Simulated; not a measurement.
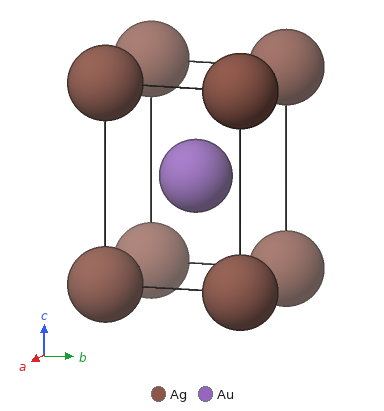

The image is a spheres-only drawing of a crystal, viewed slightly off an axis. The frame is the conventional unit cell; atoms at its boundary are shown with their periodic copies.

AgAu, CuAu (L1₀) type, space group P4/mmm (No. 123), a = 2.918 Å, b = 2.918 Å, c = 4.190 Å, α = 90.00°, β = 90.00°, γ = 90.00°. It goes back to a structure type filled with these elements by a generator (whether the compound takes this form wasn't checked). Earlier steps of the study may have refined or changed the cell and positions. A calculation with the program used it as input.

This one geometry was computed with an electronic-structure code (DFT, plane waves, PAW) at four levels of theory: LDA, PBE with spin-orbit coupling, r2SCAN and PBE.

> Which level gives the highest pressure at this volume, and what does that say about its equilibrium volume?

Highest: PBE (0.0 GPa), which points to the largest equilibrium volume. Lowest, with the smallest volume: LDA (-11.9 GPa). Levels within 0.5 GPa of each other can't be told apart.

> How does the band gap change with the level of theory?

All levels give a metal.

> Collect the results in a table.

| level | cutoff (eV) | k-mesh of the run's cell | gap (eV) | pressure (GPa) |
| --- | --- | --- | --- | --- |
| LDA | 420 | 18×18×14 | metal | -11.9 |
| PBE with spin-orbit coupling | 420 | 18×18×14 | metal | -0.8 |
| r2SCAN | 500 | 18×18×14 | metal | -3.1 |
| PBE | 420 | 18×18×14 | metal | 0.0 |

Gaps are taken on the k-mesh, the band path or extra points of each run.

Wall-clock times with 2 atoms in the input: LDA single point, 25 s; PBE single point, 25 s; r2SCAN single point, 43 s; PBE single point with spin-orbit coupling, 63 s. They ran on one thread of Intel Xeon 6975P-C (Granite Rapids). Launch command: `dft run input.yaml --threads 1 --pin off --max-ram 2048MiB --backend cpu --events-out ev --progress --plain --runs-dir out`. The times give a sense of scale, and aren't a controlled comparison. The hosts were shared, and the program was a development build.
